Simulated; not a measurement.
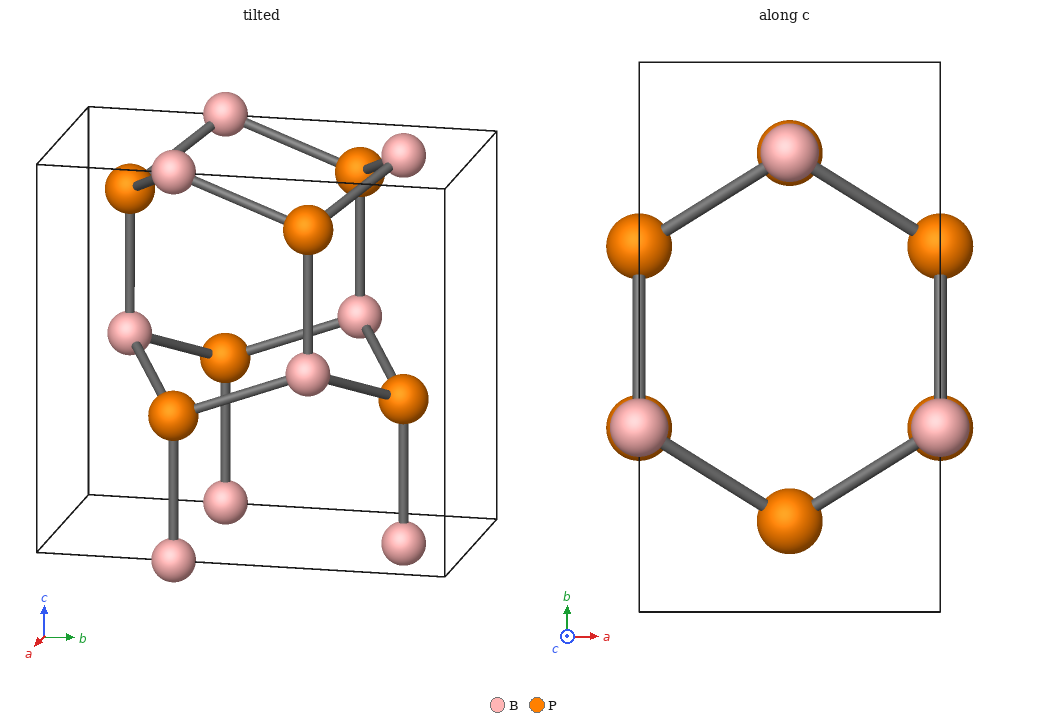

Ball-and-stick drawing of the structure, looking slightly off an axis and along the c axis. The edges of the conventional unit cell are marked.

BP, space group Cmc2_1 (No. 36), a = 3.028 Å, b = 5.527 Å, c = 5.295 Å, α = 90.00°, β = 90.00°, γ = 90.00°. It derives from a structure type filled with these elements by a generator (whether the compound takes this form wasn't checked). The cell was then strained or its atoms displaced on purpose. An electronic-structure calculation with the program was run on it.

This one geometry was computed with an electronic-structure code (DFT, plane waves, PAW) at three levels of theory: r2SCAN, PBE and HSE06. It was relaxed with r2SCAN and then strained.

Which level gives the highest pressure at this volume, and what does that say about its equilibrium volume?

Highest: PBE (11.0 GPa), which points to the largest equilibrium volume. Lowest, with the smallest volume: HSE06 (8.5 GPa). Levels within 0.5 GPa of each other can't be told apart.

How does the band gap change with the level of theory?

PBE: a gap of 0.35 eV, indirect; r2SCAN: a gap of 0.48 eV, indirect; HSE06: a gap of 0.98 eV, indirect.

Collect the results in a table.

| level | cutoff (eV) | k-mesh of the run's cell | gap (eV) | pressure (GPa) |
| --- | --- | --- | --- | --- |
| r2SCAN | 500 | 12×12×6 | 0.48 | 9.9 |
| PBE | 420 | 12×12×6 | 0.35 | 11.0 |
| HSE06 | 420 | 6×6×4 | 0.98 | 8.5 |

Gaps are taken on the k-mesh or band path of each run.

Wall times with 4 atoms in the input: PBE single point, 3.8 s; r2SCAN single point, 8.2 s; HSE06 single point, 28 s. They ran on 4 threads (processor not recorded). The times give a sense of scale, and aren't a controlled comparison. The program was a development build.
